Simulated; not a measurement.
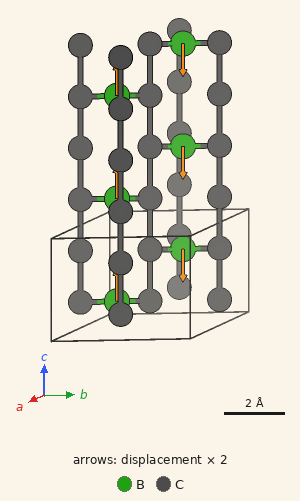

This is a relaxation of crystalline BC$_{3}$ (built on the random type) (coarse preliminary run). The starting structure is drawn; orange arrows show the displacements (the part carried along by the change of the cell is left out), magnified 2 times.

Style: ball-and-stick. Shown: the cell of the calculation, repeated 1 × 1 × 3 with one cell outlined, from a free direction.

Case: random cell with space group P-3m1 (No. 164).

These are results of DFT PBE, scalar-relativistic, plane waves, PAW, not measurements. Settings: plane-wave cutoff 420 eV; k-point mesh 6 × 6 × 6; occupations gaussian; smearing width 0.1 eV; no spin polarisation; cell and atoms relaxed; force threshold 0.04 eV/Å; at most 70 steps.

Atoms of which element are displaced furthest, and by how much?

Boron: up to 0.58 Å, against 0.02 Å for carbon.

Describe the change and its energy.

The largest moves relative to the cell, 0.58 Å, are those of B atoms. Largest moves by element: B 0.58 Å, C 0.02 Å. The volume changes by +2.0 %, with a = b 4.681 → 5.274 Å (+12.7 %), c 3.524 → 2.831 Å (−19.7 %). Some distances before and after: B–C 2.100 → 1.686 Å, C–C 1.762 → 1.383 Å, B–C 1.360 → 1.686 Å, C–C 1.762 → 1.449 Å. Among the angles between lasting bonds that change: B–C–C 83.5° → 64.6°, B–C–C 96.5° → 115.4°, C–B–C 118.7° → 102.9°. The space group (tolerance 0.01 Å) goes from P-3m1 (No. 164) to P6/mmm (No. 191). After 12 accepted moves (14 points after the start) the energy has fallen by 1597 meV per atom. The largest force component goes from 6.5 to 0.007 eV/Å. The pressure goes from 40.03 to 0.03 GPa. At 2 points the geometry stayed and the basis and grid were re-selected for the new cell (energy shift of 17.0 meV per atom at most each time). Cost: 43 s on 1 thread of Arm Neoverse V2, with other jobs on the host, peak memory 0.34 GiB.
